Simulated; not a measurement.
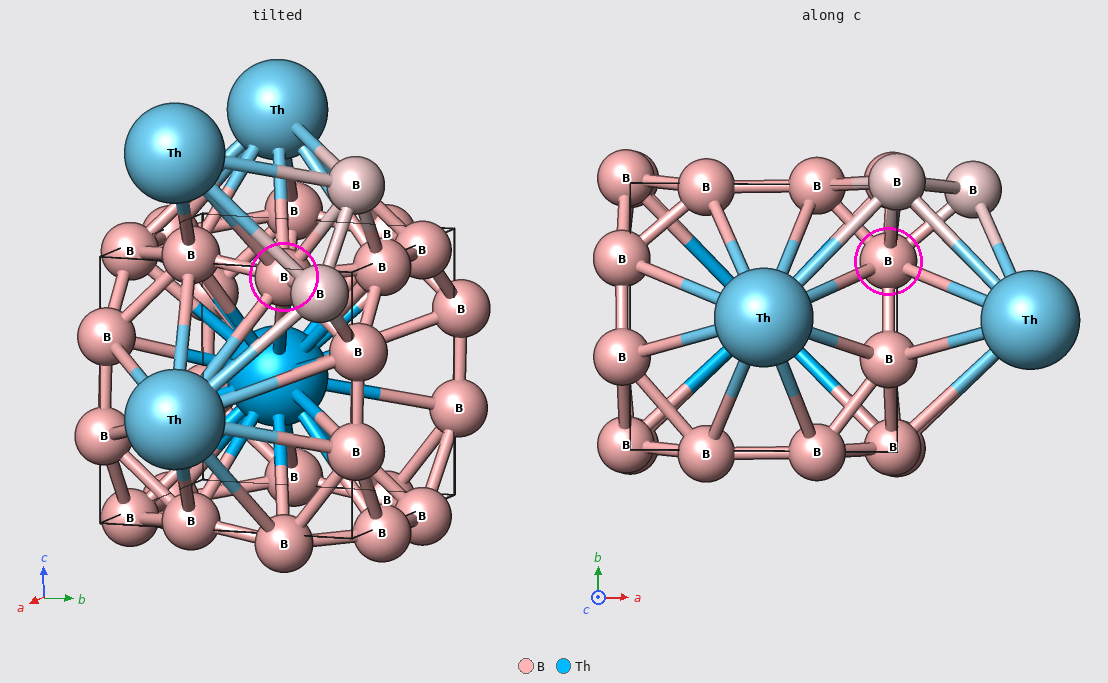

Drawn in the ball-and-stick manner and seen slightly off an axis and along the c axis. The wireframe shows the unit cell. The neighbours of the ringed atom that lie outside the box are added in fainter colours.

Size of the cell: a = 4.03 Å, b = 4.03 Å, c = 4.02 Å, α = 89.58°, β = 89.96°, γ = 90.54°.

The composition is ThB6.

> If the small displacements are ignored, what structure is it?

It is a distorted form of a primitive cubic structure, space group Pm-3m (No. 221) within 0.45 Å: CaB₆ type.

> Look at the ringed atom: what is it and what does it bond to?

It is a boron atom, bonded to five B and four Th (about 1.5 to 1.9 Å to B, 2.8 to 3.2 Å to Th).

The structure is a known structure type with the cell strained and the atoms shaken on purpose; no relaxation was done. A calculation with the program used it as input.

At this level of theory the cell isn't at rest (compressed, at 19 GPa and force components up to 5.8 eV/Å), so its distances can differ from those at equilibrium, the more so the softer the solid.

Time and hardware: the run behind this (7 atoms in its input) needed 40 s of wall time on one thread (processor not recorded). The program was a development build.
